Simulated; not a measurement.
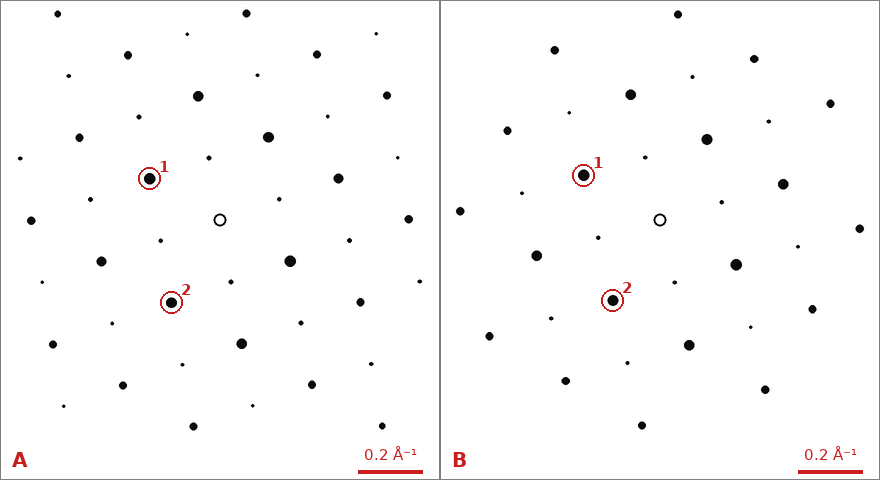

Kinematic electron diffraction patterns (200 kV, B = 0.5 Å², same scale) along [001] of the run's own cell, for the start and the end of one relaxation of H2Se with DFT PBE, scalar-relativistic, plane waves, PAW. k mesh 6×6×4. The start is a generated model structure, and the relaxation ends in the nearest stationary point of its symmetry, not necessarily the ground state. Spot 1 is -1 1 0 and spot 2 is -1 -1 0 in both.

Start structure:

```
CELL_PARAMETERS angstrom
3.40940 -3.59874 0.00000
3.40940 3.59874 0.00000
0.00000 0.00000 5.90522
ATOMIC_POSITIONS crystal
H 0.24182 0.44944 0.25000
H 0.55056 0.75818 0.25000
H 0.44944 0.24182 0.75000
H 0.75818 0.55056 0.75000
Se 0.74802 0.25198 0.75000
Se 0.25198 0.74802 0.25000
```

### Which pattern belongs to the start structure, and which to the relaxed one?

B is the start: its cell gives d(1) = 3.599 Å, d(2) = 3.409 Å and an angle of 90.0°. A is the relaxed structure, with d(1) = 3.908 Å (+8.6 %), d(2) = 3.317 Å (-2.7 %) and 90.0°.

### What did the relaxation do to the structure and the energy?

The volume changed by +3.3 % to 24.95 Å³ an atom; with the mean shift removed, the atoms moved by up to 0.06 Å relative to the cell; the space group stayed Cmcm (No. 63); the free energy fell by 1.6 meV an atom. Relaxed cell: a = 5.126 Å, b = 5.126 Å, c = 5.775 Å, α = 90.00°, β = 90.00°, γ = 99.35°.

Run time: a run of the PBE cell relaxation behind this (6 atoms in its input) took 18 s (wall time) on one thread of AMD EPYC 9R45 (Zen 5), with a peak memory of 0.5 GiB. The command was `dft run input.yaml --threads 1 --pin off --max-ram 2560MiB --backend cpu --events-out ev --progress --plain --runs-dir out`. The host was shared, and the program was a development build.
